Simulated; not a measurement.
System: Ba₂HfTiO₆.

Calculation: relaxed lattice of one prototype by several density functionals, zero stress, symmetry kept, spin-unpolarised plane waves.

- prototype: tetragonal perovskite B host
- atoms in cell: 10
- periodic directions: 3

Predict the volume per atom by functional. The cases: PBEsol; r2SCAN; PBE.

PBEsol gives 13.589 Å³, r2SCAN 13.825 Å³ and PBE 14.134 Å³. The lattice constant a, in Å, is 4.079 for PBEsol, 4.099 for r2SCAN and 4.127 for PBE. The lattice constant c, in Å, is 4.130 for PBEsol, 4.158 for r2SCAN and 4.198 for PBE.

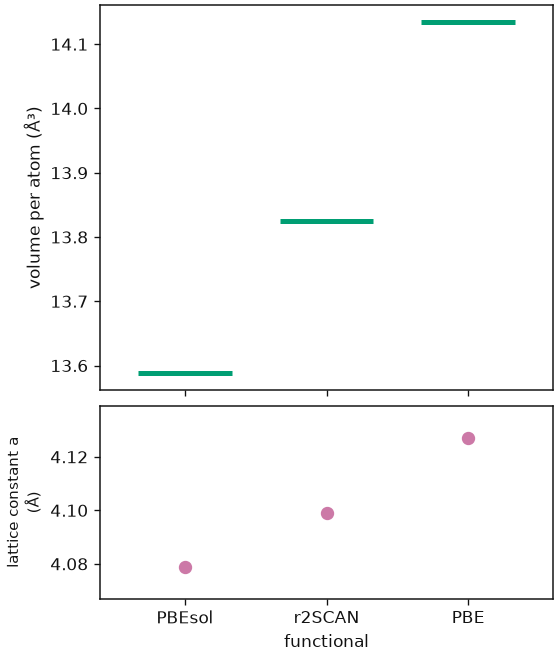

Timing: 3 timed runs behind this (inputs of 10 atoms) took 2.6 to 3.3 min of wall time each, on 2 threads of AMD EPYC 7R13 (Zen 3). The machines were shared, so the times are rough. The program was a development build.
